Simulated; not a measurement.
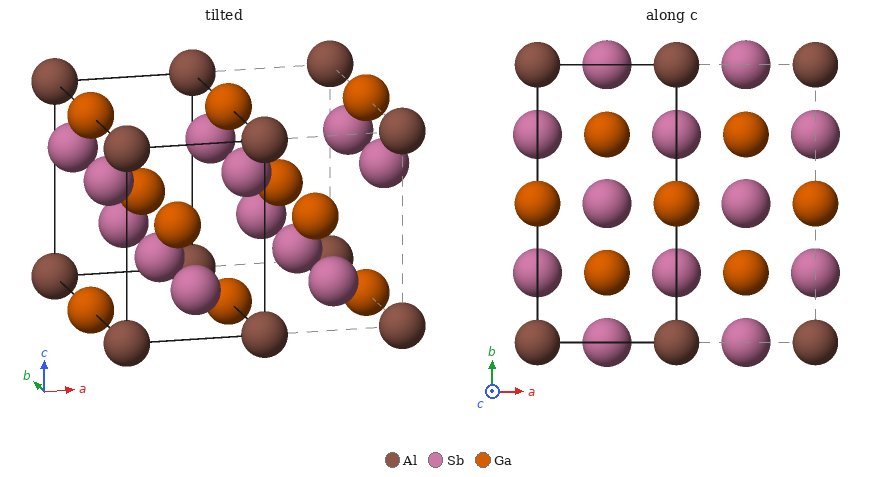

Figure: spheres-only view slightly off an axis and along the c axis. 2×1×1 cells are drawn; the solid outline is the conventional unit cell.

AlGa$_{3}$Sb$_{4}$, space group Pmm2 (No. 25), a = 4.35 Å, b = 8.69 Å, c = 6.14 Å, α = 90.00°, β = 90.00°, γ = 90.00°.

Computational set-up: difference of finished runs, DFT, HSE06, plane waves, PAW, E_cut = 420 eV.

**What is the electronic character?**

A semiconductor at this level, with a gap of 1.03 eV.

The initial geometry was a structure type filled with these elements by a generator (whether the compound takes this form wasn't checked). Earlier steps of the study, as a rule a relaxation of our own, may have changed the cell and positions, so they can lie some per cent off the listed ones. The program was used for an electronic-structure calculation on it.
